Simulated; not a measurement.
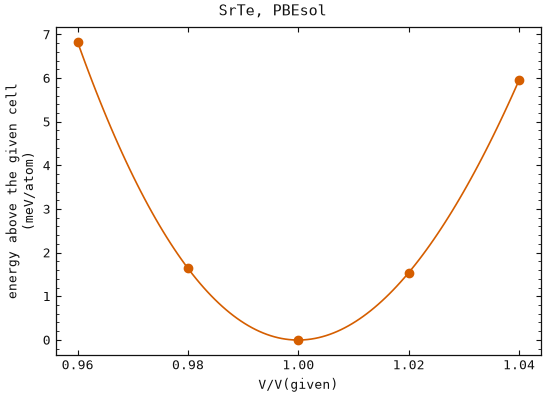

The picture above shows the energy above the given cell against V/V(given) for SrTe, space group Pm-3m (No. 221) (cell built by us, not taken from a database).

Starting cell:
```xyz
2
Lattice="4.0148 0.0000 0.0000 0.0000 4.0148 0.0000 0.0000 0.0000 4.0148" Properties=species:S:1:pos:R:3 pbc="T T T"
Sr    0.0000    0.0000    0.0000
Te    2.0074    2.0074    2.0074
```

Computed with an electronic-structure code: plane-wave density functional theory, PAW datasets, Gaussian smearing 0.05 eV: equation of state, the given cell scaled in volume with shape and atoms relaxed at each volume; third-order Birch-Murnaghan fit. Level: PBEsol, no spin polarisation.

- PAW set: soft_2
- wave cutoff: 420 eV
- k mesh: 8×8×8
- symmetry use: detected

V(given) is 32.36 Å³/atom.

This calculation gives: equilibrium volume 32.36 Å³/atom and bulk modulus 39.4 GPa.

Now Te is replaced by Cd on all its sites, which gives SrCd in the same structure. What happens?

The equilibrium volume falls from 32.36 to 31.35 Å³/atom (−3.1 %) and the bulk modulus falls from 39.4 to 29.3 GPa (−26 %).

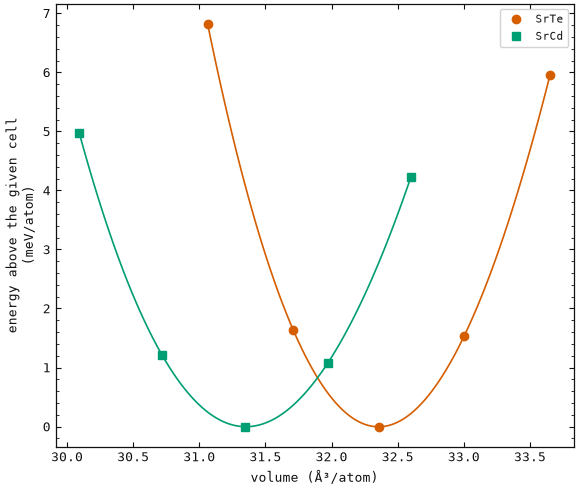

The two results together.

V0 and the bulk modulus come from third-order Birch–Murnaghan fits.

Time and hardware: 10 of the runs behind this (PBEsol single point; inputs of 2 atoms) needed 1.3 to 4.9 s of wall time each (median 1.6 s), on 4 threads (processor not recorded). The program was a development build.
